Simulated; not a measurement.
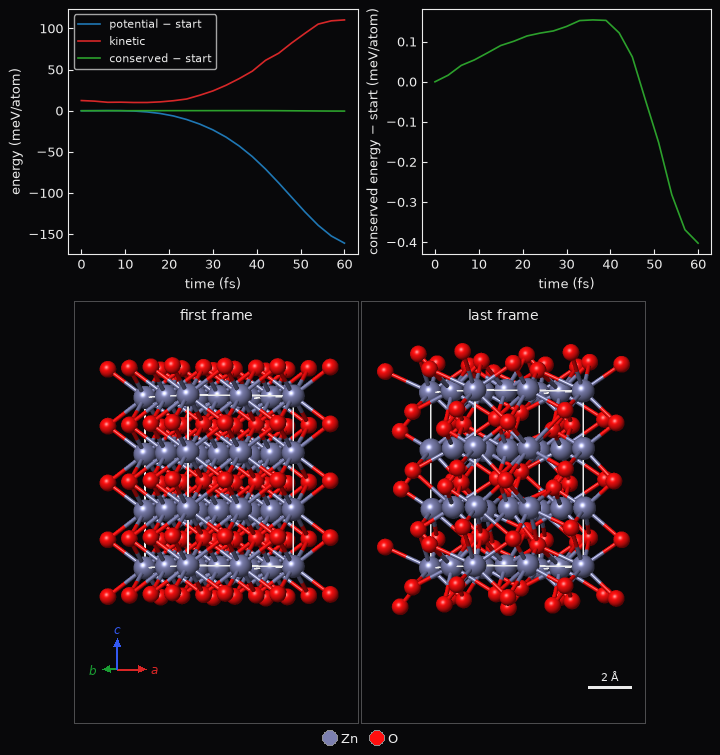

Molecular dynamics of a 24-atom cell of ZnO (built on the CsCl type), 60 fs long. Style: ball-and-stick. Shown: the simulation cell, from a free direction. Bonds to atoms that aren't drawn are left out.

Computed with an electronic-structure code, DFT, PBE, plane waves, PAW. Settings: plane-wave cutoff 420 eV; k-point mesh 4 × 4 × 2; Fermi-Dirac smearing 0.02 eV; Langevin thermostat and barostat (NPT); set temperature 100 K; time step 3 fs.

The input:
```yaml
crystal:
  lattice:
    - [5.292341918, 0.0, 0.0]
    - [0.0, 5.292341918, 0.0]
    - [0.0, 0.0, 7.938512877]
  atoms:
    - { symbol: Zn, position: [0.0, 0.0, 0.0] }
    - { symbol: O, position: [0.25, 0.25, 0.1666666667] }
    - { symbol: Zn, position: [0.0, 0.0, 0.3333333333] }
    - { symbol: O, position: [0.25, 0.25, 0.5] }
    - { symbol: Zn, position: [0.0, 0.0, 0.6666666667] }
    - { symbol: O, position: [0.25, 0.25, 0.8333333333] }
    - { symbol: Zn, position: [0.0, 0.5, 0.0] }
    - { symbol: O, position: [0.25, 0.75, 0.1666666667] }
    - { symbol: Zn, position: [0.0, 0.5, 0.3333333333] }
    - { symbol: O, position: [0.25, 0.75, 0.5] }
    - { symbol: Zn, position: [0.0, 0.5, 0.6666666667] }
    - { symbol: O, position: [0.25, 0.75, 0.8333333333] }
    - { symbol: Zn, position: [0.5, 0.0, 0.0] }
    - { symbol: O, position: [0.75, 0.25, 0.1666666667] }
    - { symbol: Zn, position: [0.5, 0.0, 0.3333333333] }
    - { symbol: O, position: [0.75, 0.25, 0.5] }
    - { symbol: Zn, position: [0.5, 0.0, 0.6666666667] }
    - { symbol: O, position: [0.75, 0.25, 0.8333333333] }
    - { symbol: Zn, position: [0.5, 0.5, 0.0] }
    - { symbol: O, position: [0.75, 0.75, 0.1666666667] }
    - { symbol: Zn, position: [0.5, 0.5, 0.3333333333] }
    - { symbol: O, position: [0.75, 0.75, 0.5] }
    - { symbol: Zn, position: [0.5, 0.5, 0.6666666667] }
    - { symbol: O, position: [0.75, 0.75, 0.8333333333] }
kpoints:
  mp_grid: { grid: [4, 4, 2] }
hamiltonian:
  xc: pbe
scf:
  occupations: { method: fermi_dirac, width: 0.02 }
md:
  ensemble: npt_langevin
  temperature: 100
  timestep: 3.0
  n_steps: 20
  initial_velocities: maxwell_boltzmann
  seed: 437
```

Run as
```bash
dft run input.yaml --threads 4 --pin off --max-ram 3686MiB --backend cpu --events-out ev --progress --plain --runs-dir out
```

Question: Is this trajectory numerically sound?

Answer: The conserved quantity stays between −0.4 and 0.15 meV per atom of its start. A straight-line fit has a slope that amounts to −0.31 meV per atom over 60 fs (0.7 % of the mean kinetic energy), its mean offset in the second half is under 0.1 %, and the ripple about the line is 0.4 % of the kinetic energy's fluctuation. With a drift under 2 % and a ripple under 7 %, the integration is accurate. The mean temperature in the second half is 545 K (standard deviation 237 K). That is above the set 100 K, because the structure releases potential energy faster than the thermostat removes it. The temperature is still climbing (102 K in the second quarter, 776 K in the last), so the run isn't equilibrated. The potential energy still changes at the end, so equilibrium isn't shown. The potential energy in the second half lies on average 90.3 meV per atom below the first frame. The mean pressure there is 3.5 GPa. The volume ends +9.0 % from the start.

The run took 6.8 min on 4 threads of Arm Neoverse V1, on a shared host, peak memory 1.4 GiB.
